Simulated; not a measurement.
## What a change does: single-point calculation on Ir

System: Ir (P6₃/mmc, 2 atoms in the cell).
Method of the first run: DFT, r2SCAN0, plane waves (500 eV) with PAW, scalar-relativistic, no spin polarisation.

The geometry comes from this level: r2SCAN. Text and figures count atoms from 1; the logs count them from 0 in places.

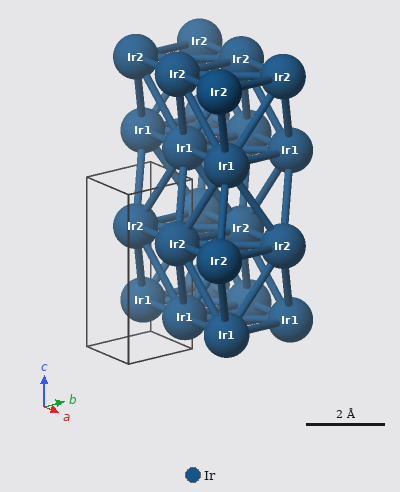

Fig. 1: The structure as given in the input (ball-and-stick view of the cell of the calculation, repeated 3 × 2 × 2, seen slightly off an axis; atoms are numbered from 1 in the order of the input). Near neighbours in the crystal (not all of them lie inside the picture): Ir has 12 Ir at 2.72 to 2.73 Å.

**The input, the first run**
```yaml
crystal:
  lattice:
    - [2.7290915488, 0.0, 0.0]
    - [-1.3645457744, 2.3634626105, 0.0]
    - [0.0, 0.0, 4.4276445722]
  atoms:
    - { symbol: Ir, position: [0.3333333333, 0.6666666667, 0.25] }
    - { symbol: Ir, position: [0.6666666667, 0.3333333333, 0.75] }
hamiltonian:
  xc: r2scan0
  pseudopotentials:
    kind: paw
    paw:
      Ir: "pseudopotentials/Ir.paw"
basis:
  ecutwfc: 500
  fft_grid_basis: typed
kpoints:
  mp_grid: { grid: [7, 7, 4], shift: [0, 0, 0] }
magnetization:
  spin_polarized: false
scf:
  occupations: { method: fermi_dirac, width: 0.1 }
```

Command:
```bash
dft run input.yaml --threads 4 --pin off --max-ram 8192MiB --backend cpu --events-out ev --progress --plain --runs-dir out
```

Hardware: 4 threads of Arm Neoverse V2, 24 GiB of memory available, shared host.

**Output, shortened to warnings, some set-up lines, iterations and results (the first run)**
```
Basis set: ecut = 500 eV, 713 PW (Γ), exchange–correlation on 80×80×144 points (64 copies of the dense FFT grid, shifted against one another)
Symmetry: 24 space group operations
k-points: 24 of 196
Initial density: superposition of atomic densities (neutral atoms: chi_scale 0, normalization atom), corrected by the library's trained network
[...]
SCF iter   1: F=—  HF=-23897.339105 eV  |F-HF|=—  |Δ(HF+E_count)|=         —  Δρ=1.15e-2  dr2=9.16e-3  dr2_τ=4.86e-2  ethr=1.77e-3  ⟨swp⟩=6.0  Hψ=1901  notcnv=0
SCF iter   2: F=—  HF=-23897.394705 eV  |F-HF|=—  |Δ(HF+E_count)|=   5.56e-2  Δρ=5.95e-3  dr2=2.41e-3  dr2_τ=4.27e-4  ethr=2.69e-5  ⟨swp⟩=3.0  Hψ=1224  notcnv=0
SCF iter   3: F=—  HF=-23897.398675 eV  |F-HF|=—  |Δ(HF+E_count)|=   3.97e-3  Δρ=1.59e-3  dr2=5.25e-4  dr2_τ=1.67e-4  ethr=7.08e-6  ⟨swp⟩=3.0  Hψ=1225  notcnv=0
SCF iter   4: F=—  HF=-23897.398786 eV  |F-HF|=—  |Δ(HF+E_count)|=   1.10e-4  Δρ=3.93e-4  dr2=2.71e-5  dr2_τ=2.57e-6  ethr=7.91e-8  ⟨swp⟩=2.0  Hψ=2169  notcnv=0
SCF iter   5: F=—  HF=-23897.398848 eV  |F-HF|=—  |Δ(HF+E_count)|=   6.29e-5  Δρ=1.25e-4  dr2=1.85e-6  dr2_τ=1.46e-7  ethr=7.91e-8  ⟨swp⟩=3.0  Hψ=1214  notcnv=0
[... 17 lines ...]
SCF iter   1: F=—  HF=-23889.322825 eV  |F-HF|=—  |Δ(HF+E_count)|=         —  Δρ=5.76e-5  dr2=8.06e-6  dr2_τ=1.34e-7  ethr=9.41e-8  ⟨swp⟩=3.4  Hψ=1207  notcnv=0
SCF iter   2: F=—  HF=-23889.322998 eV  |F-HF|=—  |Δ(HF+E_count)|=   1.73e-4  Δρ=2.83e-5  dr2=2.45e-6  dr2_τ=9.38e-8  ethr=1.69e-9  ⟨swp⟩=3.0  Hψ=1349  notcnv=0
SCF iter   3: F=—  HF=-23889.323002 eV  |F-HF|=—  |Δ(HF+E_count)|=   4.22e-6  Δρ=2.36e-5  dr2=1.44e-7  dr2_τ=8.27e-8  ethr=3.31e-10  ⟨swp⟩=3.7  Hψ=1437  notcnv=0
SCF iter   4: F=-23889.323002 eV  HF=-23889.323002 eV  |F-HF|=1.15e-9  |Δ(HF+E_count)|=   3.65e-8  Δρ=7.68e-6  dr2=8.66e-9  dr2_τ=5.88e-10  ethr=1.25e-11  ⟨swp⟩=2.0  Hψ=2225  …
SCF 3 converged in 4 iterations: F = -23889.323002 eV  dr2 = 8.66e-9
hybrid outer 2: dexx = +1.275e-7 eV, tail = 6.74e-8 eV, Δε = 1.57e-3 eV (about 5.78e-4 eV left of the loop's levels)
hybrid SCF converged: 2 outer / 16 inner (+8 warm-up), last move |dexx| = 1.27e-7 eV, tail = 6.74e-8 eV
Stability not checked: this state was not tested for a lower state beside it, because the functional holds exact exchange (a hybrid, or Hartree-Fock), whose exchange loop this test does not read (fock_operator; see scf.lower_state_search)
Free energy (F): -23889.323002 eV
Frozen-core exchange: fock
Harris-Foulkes:  -23889.323002 eV  (|F-HF|=1.15e-9)
Internal energy: -23889.309973 eV  (E = F + TS)
E sigma→0 (E₀):  -23889.316487 eV
Entropy (-TS):   -0.013029 eV (-6.515 meV/atom)
Fermi energy:    25.393002 eV
--- Per-component energies (eV) ---
  E_band       = -289.167542
  E_kinetic    = 1244.665060
  E_local      = -2145.788792  (includes V_loc(G=0)·N_el)
  E_nonlocal   = 148.574719
  E_hartree    = 822.170041
  E_xc         = -395.448166
  E_vxc        = -510.148773  (∫ρ·V_xc dr)
  E_exx        = -127.801913  (= α·E_x^exact, valence–valence)
  E_paw        = -18476.715899  (= ΣΔE_a)
  E_vpaw       = -444.792693  (= ΣTr[D̂ρ^β])
  E_aug_tail   = -0.000024  (compensation charges beyond the density's cutoff)
  E_vtau       = 29.587644  (kinetic-family band-sum trace: ∫τ·v_τ [+ j·A + Jᵃ·Aᵃ] dr)
  E_ewald      = -4954.102556
  E_core_change = -4.862442  (= ΣΔE_core)
  E_smearing   = -0.013029  (= −TS)
  E_closure    = -0.000000  (closes the sum)
  Σ components = -23889.323002   (vs F -23889.323002, Δ=3.64e-12)
```

The second run used a changed input.

**The two runs side by side**

| quantity | the first run | the second run |
| --- | --- | --- |
| outcome | converged | converged |
| free energy per atom (eV) | −11944.6615 | −11948.7032 |
| energy per atom, smearing taken to zero (eV) | −11944.6582 | −11948.6935 |
| SCF iterations | 24 | 6 |
| irreducible k-points | 24 | 24 |
| plane waves at Γ | 713 | 713 |
| wall time (shared host) | 6.9 s | 0.6 s |

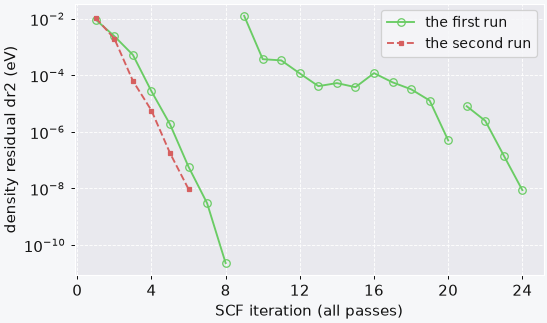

Fig. 2: Convergence of the two runs: density residual dr2 against the SCF iteration. A break in a curve parts two SCF passes. The first run takes 24 iterations in all, and the second run takes 6.

Which change of the input explains these differences?

The change (lines with − go, lines with + come):
```diff
-  xc: r2scan0
+  xc: r2scan
```

The total energies belong to different methods, so their difference says nothing on which is more stable or more accurate. The functional changes from r2scan0 to r2SCAN. The SCF takes 6 iterations against 24.

**Output, shortened to warnings, some set-up lines, iterations and results (the second run)**
```
Basis set: ecut = 500 eV, 713 PW (Γ), exchange–correlation on 80×80×144 points (64 copies of the dense FFT grid, shifted against one another)
Symmetry: 24 space group operations
k-points: 24 of 196
Initial density: superposition of atomic densities (neutral atoms: chi_scale 0, normalization atom), corrected by the library's trained network
[...]
SCF iter   1: F=—  HF=-23897.346508 eV  |F-HF|=—  |Δ(HF+E_count)|=         —  Δρ=1.12e-2  dr2=1.06e-2  dr2_τ=5.90e-2  ethr=1.77e-3  ⟨swp⟩=5.0  Hψ=2010  notcnv=0
SCF iter   2: F=—  HF=-23897.402141 eV  |F-HF|=—  |Δ(HF+E_count)|=   5.56e-2  Δρ=5.58e-3  dr2=1.97e-3  dr2_τ=5.48e-4  ethr=3.12e-5  ⟨swp⟩=2.0  Hψ=1003  notcnv=0
SCF iter   3: F=—  HF=-23897.406096 eV  |F-HF|=—  |Δ(HF+E_count)|=   3.96e-3  Δρ=1.00e-3  dr2=6.32e-5  dr2_τ=2.97e-5  ethr=5.79e-6  ⟨swp⟩=2.0  Hψ=729  notcnv=0
SCF iter   4: F=—  HF=-23897.406440 eV  |F-HF|=—  |Δ(HF+E_count)|=   3.44e-4  Δρ=2.27e-4  dr2=5.68e-6  dr2_τ=3.82e-7  ethr=1.86e-7  ⟨swp⟩=2.4  Hψ=966  notcnv=0
SCF iter   5: F=—  HF=-23897.406476 eV  |F-HF|=—  |Δ(HF+E_count)|=   3.60e-5  Δρ=3.11e-5  dr2=1.77e-7  dr2_τ=1.21e-8  ethr=1.67e-8  ⟨swp⟩=2.5  Hψ=928  notcnv=0
SCF iter   6: F=-23897.406476 eV  HF=-23897.406476 eV  |F-HF|=7.28e-11  |Δ(HF+E_count)|=   6.04e-7  Δρ=7.17e-6  dr2=9.42e-9  dr2_τ=2.29e-9  ethr=2.94e-10  ⟨swp⟩=3.0  Hψ=1200  …
SCF 1 converged in 6 iterations: F = -23897.406476 eV  dr2 = 9.42e-9
SCF converged after 6 iterations
Free energy (F): -23897.406476 eV
Harris-Foulkes:  -23897.406476 eV  (|F-HF|=7.28e-11)
Internal energy: -23897.367534 eV  (E = F + TS)
E sigma→0 (E₀):  -23897.387005 eV
Entropy (-TS):   -0.038943 eV (-19.471 meV/atom)
Fermi energy:    25.464299 eV
--- Per-component energies (eV) ---
  E_band       = -209.586276
  E_kinetic    = 1246.802648
  E_local      = -2154.881827  (includes V_loc(G=0)·N_el)
  E_nonlocal   = 147.835003
  E_hartree    = 827.763363
  E_xc         = -510.761253
  E_vxc        = -666.956364  (∫ρ·V_xc dr)
  E_paw        = -18499.389101  (= ΣΔE_a)
  E_vpaw       = -479.345015  (= ΣTr[D̂ρ^β])
  E_aug_tail   = -0.000024  (compensation charges beyond the density's cutoff)
  E_vtau       = 41.437117  (kinetic-family band-sum trace: ∫τ·v_τ [+ j·A + Jᵃ·Aᵃ] dr)
  E_ewald      = -4954.102556
  E_core_change = -0.633787  (= ΣΔE_core)
  E_smearing   = -0.038943  (= −TS)
  E_closure    = -0.000000  (closes the sum)
  Σ components = -23897.406476   (vs F -23897.406476, Δ=0.00e0)
```

For both runs: Spin–orbit coupling is left out, which matters for Ir.
